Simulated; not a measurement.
```cif
data_structure
_symmetry_space_group_name_H-M 'P 1'
_symmetry_Int_Tables_number 1
_cell_length_a 4.0052
_cell_length_b 4.0052
_cell_length_c 11.4248
_cell_angle_alpha 90.000
_cell_angle_beta 90.000
_cell_angle_gamma 90.000
_cell_volume 183.28
loop_
_atom_site_label
_atom_site_type_symbol
_atom_site_fract_x
_atom_site_fract_y
_atom_site_fract_z
_atom_site_occupancy
Ga1 Ga 0.50000 0.00000 0.88466 1
P1 P 0.50000 0.50000 0.00000 1
Ga2 Ga 0.00000 0.50000 0.11534 1
P2 P 0.00000 0.00000 0.22953 1
In1 In 0.50000 0.00000 0.36533 1
P3 P 0.50000 0.50000 0.50000 1
In2 In 0.00000 0.50000 0.63467 1
P4 P 0.00000 0.00000 0.77047 1
```

Space group P-4m2; started from the ordered alloy on zincblende lattice prototype, which need not be the ambient phase.

Theory: DFT, HSE06, plane waves, PAW.

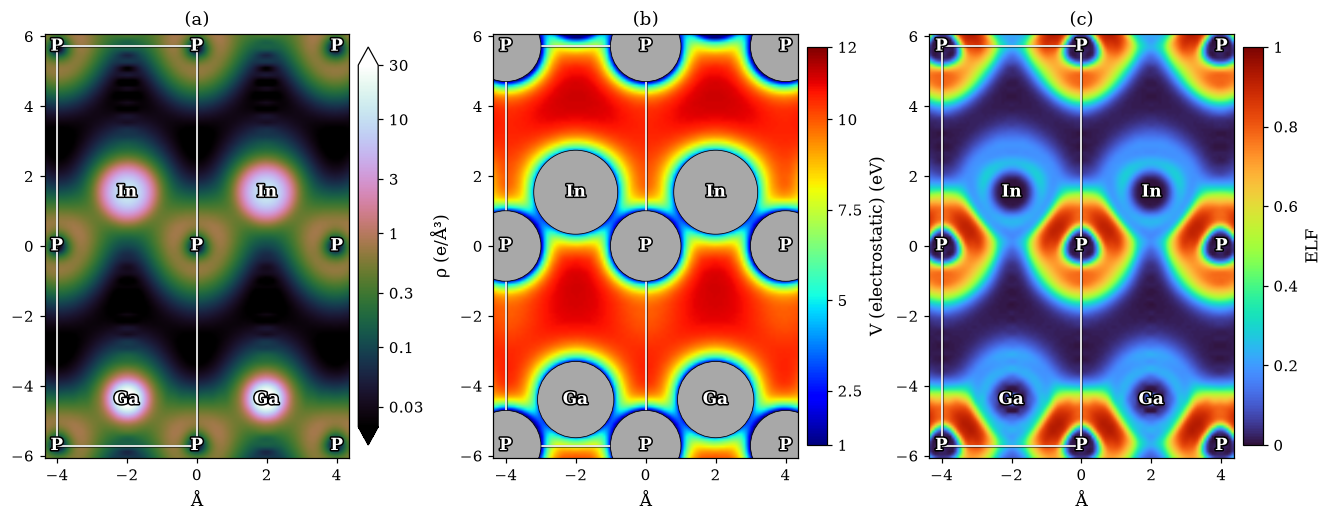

InGaP2. (a) valence electron density; (b) electrostatic potential (local pseudopotential plus Hartree) felt by an electron; (c) ELF on the (010) plane of the conventional cell. Grey discs cover the atomic cores in the potential map.

Core electrons are frozen (PAW), and the valence fields are smoothed inside the atomic spheres.

**Read the bonding off the picture.**

The section cuts through P, Ga and In sites. Ga–P (2.40 Å): ρ is about 0.53 e/Å³ halfway; the ELF peaks at about 0.90 in the valence shell of P, 0.9 Å from its nucleus, and is about 0.80 at the midpoint. In–P (2.53 Å): ρ is about 0.47 e/Å³ halfway; the ELF peaks at about 0.90 in the valence shell of P, 0.9 Å from its nucleus, and is about 0.55 at the midpoint. Between the atoms the lowest density in this plane is 0.005 e/Å³. Outside the cores the potential energy rises away from the atoms and is highest about 2.4 Å from the nearest atoms; its zero is arbitrary.

Run time: the HSE06 single point behind this (8 atoms in its input) took 92 s of wall time on 4 threads of Arm Neoverse V2, with a peak memory of 2.8 GiB. Launch command: `dft run input.yaml --threads 4 --pin off --max-ram 6451MiB --backend cpu --events-out ev --progress --plain --runs-dir out`. The host was shared, and the program was a development build.
